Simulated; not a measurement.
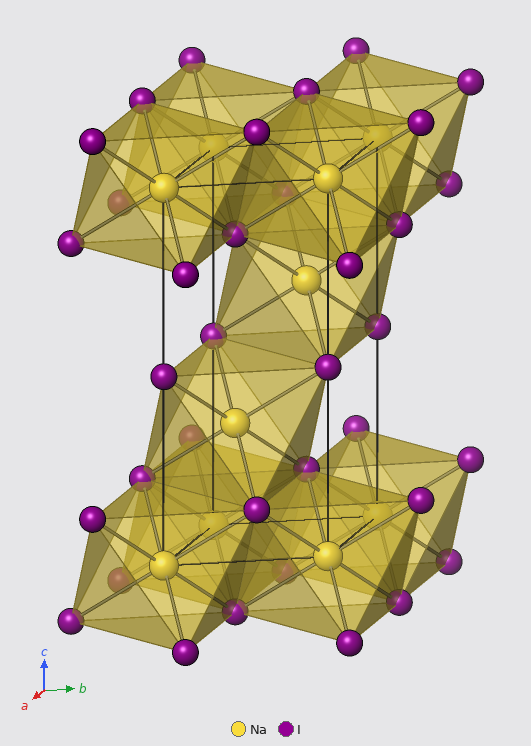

Structure drawing (polyhedral), viewed slightly off an axis. The edges of the conventional unit cell are marked. Some atoms of the next cells are drawn as well.

NaI, space group R-3m (No. 166), a = 4.705 Å, b = 4.705 Å, c = 10.911 Å, α = 90.00°, β = 90.00°, γ = 120.00°. Origin of the cell: a structure type filled with these elements by a generator (whether the compound takes this form wasn't checked). The cell was then strained or its atoms displaced on purpose. A calculation with the program used it as input.

This one geometry was computed with an electronic-structure code (DFT, plane waves, PAW) at three levels of theory: HSE06, PBE and r2SCAN. It was relaxed with r2SCAN and then strained.

> How does the band gap change with the level of theory?

PBE: a gap of 3.41 eV, direct; r2SCAN: a gap of 4.18 eV, direct; HSE06: a gap of 4.43 eV, direct.

> Collect the results in a table.

| level | cutoff (eV) | k-mesh of the run's cell | gap (eV) | pressure (GPa) |
| --- | --- | --- | --- | --- |
| HSE06 | 420 | 6×6×6 | 4.43 | -0.3 |
| PBE | 420 | 8×8×8 | 3.41 | 0.0 |
| r2SCAN | 500 | 8×8×8 | 4.18 | -0.5 |

Gaps are taken on the k-mesh, the band path or extra points of each run.

Wall-clock times with 2 atoms in the input: PBE single point, 2.6 s; r2SCAN single point, 5.4 s; HSE06 single point, 96 s. They ran on 4 threads of AMD EPYC (Zen 3). Each time covers all that its run computed. The hosts were shared, so the times are rough. The program was a development build.
